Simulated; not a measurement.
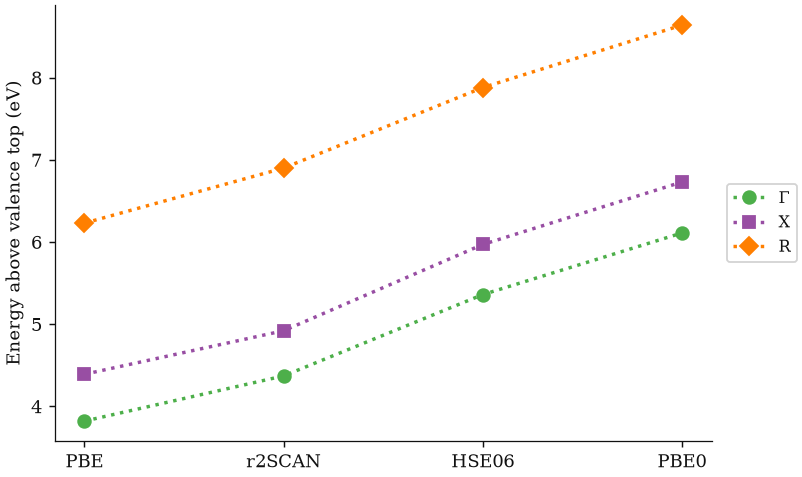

Lowest conduction level at each named k point, counted from the valence-band top at R, by several methods on one cell of cubic perovskite-type SrHfO₃, space group Pm-3m, 5 atoms in the cell, relaxed with r2SCAN; cubic a = 4.118 Å. All runs are without spin-orbit coupling and carry no moments. The cell is at 4 GPa in PBE.

> Does PBE0 shift these levels rigidly from PBE?

The shifts are +2.29 eV at Γ, +2.34 eV at X and +2.41 eV at R, and at points that aren't plotted +2.53 eV (M): over the named points that both runs hold, a spread of 0.24 eV on a mean of 2.39 eV, so one shift describes them only roughly.

> How do the methods rank at Γ?

From low to high: PBE 3.82, r2SCAN 4.37, HSE06 5.36, PBE0 6.11 eV.

> Do the methods agree on which of these conduction levels is lowest?

Yes: all put it at Γ.

```csv
method,program,Γ (eV),X (eV),R (eV)
PBE,unnamed code,3.82,4.39,6.23
r2SCAN,unnamed code,4.37,4.92,6.90
HSE06,unnamed code,5.36,5.97,7.88
PBE0,unnamed code,6.11,6.73,8.64
```

Settings. PBE: built-in PAW set, 6×6×6 k mesh, 420 eV cutoff, Fermi-Dirac smearing of 0.02 eV. r2SCAN: built-in PAW set, 6×6×6 k mesh, 500 eV cutoff, fixed occupations. HSE06: built-in PAW set, 4×4×4 k mesh, 420 eV cutoff, fixed occupations. PBE0: built-in PAW set, 4×4×4 k mesh, 420 eV cutoff, fixed occupations.

Spin-orbit coupling is left out, which matters for Hf. SrHfO3 is cubic only at high temperature; at room temperature it is distorted. r2SCAN, HSE06 and PBE0: the PAW data sets were made with another functional. LDA, GGA and most meta-GGA functionals understate gaps.

Wall times with 5 atoms in the input: PBE band structure, 2.3 s on 2 threads; r2SCAN single point, 3 s on 2 threads; HSE06 single point, 39 s on one NVIDIA H100 GPU, with 2 threads; PBE0 single point, 48 s on one NVIDIA H100 GPU, with 2 threads. They ran on 2 threads of AMD EPYC 7R13 (Zen 3), plus one NVIDIA H100 GPU for 2 of the runs. The times give a sense of scale, and aren't a controlled comparison. The hosts were shared, so the times are rough. The program was a development build.
